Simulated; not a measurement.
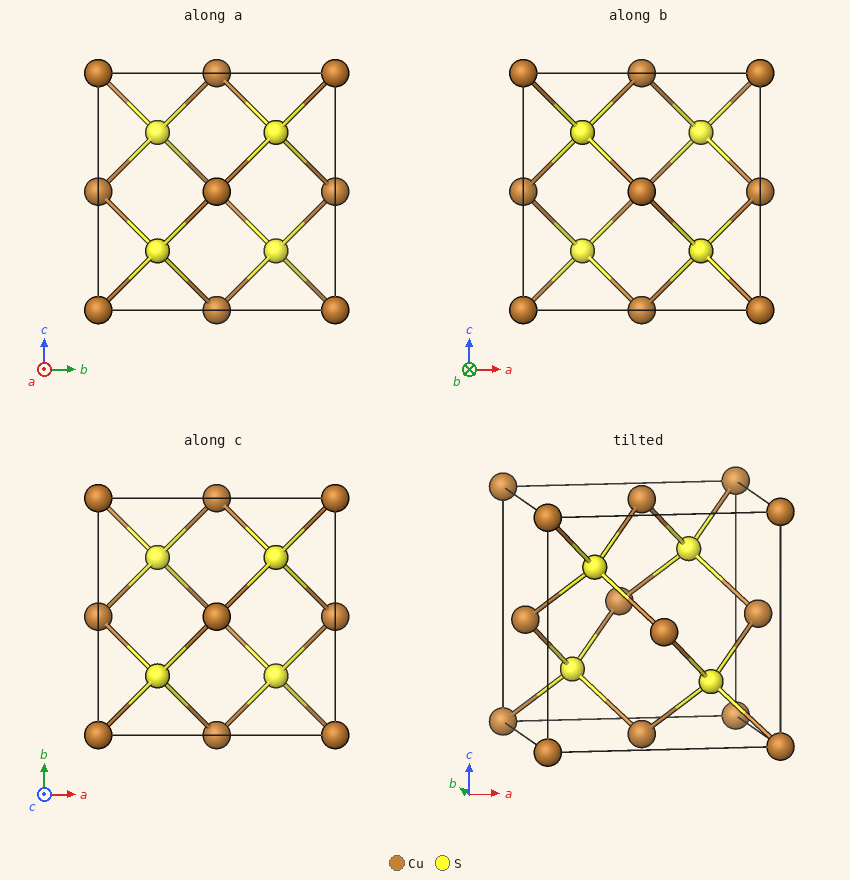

This ball-and-stick model is shown along the a axis, along the b axis, along the c axis and slightly off an axis. Thin lines show the conventional unit cell, with boundary atoms drawn in all their periodic places.

Lattice parameters: a = 5.2344 Å, b = 5.2344 Å, c = 5.2344 Å, α = 90.000°, β = 90.000°, γ = 90.000°.

Question: Set out the cell and atoms as a CIF with its space group and independent sites.

Answer:
```cif
data_structure
_symmetry_space_group_name_H-M 'F -4 3 m'
_symmetry_Int_Tables_number 216
_cell_length_a 5.2344
_cell_length_b 5.2344
_cell_length_c 5.2344
_cell_angle_alpha 90.000
_cell_angle_beta 90.000
_cell_angle_gamma 90.000
_cell_volume 143.42
loop_
_atom_site_label
_atom_site_type_symbol
_atom_site_symmetry_multiplicity
_atom_site_Wyckoff_symbol
_atom_site_fract_x
_atom_site_fract_y
_atom_site_fract_z
_atom_site_occupancy
Cu1 Cu 4 a 0.0000 0.0000 0.0000 1
S1 S 4 d 0.2500 0.2500 0.7500 1
```

The structure comes from a structure type filled with these elements by a generator (whether the compound takes this form wasn't checked). The cell was then set to another volume. An electronic-structure calculation with the program was run on it.

At this level of theory the cell isn't at rest (stretched, at -5 GPa), so its distances can differ from those at equilibrium, the more so the softer the solid.

Cost: the PBEsol single point behind this (2 atoms in its input) took 3.5 s of wall time on 4 threads (processor not recorded). The command was `dft run input.yaml --threads 4 --pin off --max-ram 4096MiB --backend cpu --events-out ev --progress --plain --runs-dir out`. The program was a development build.
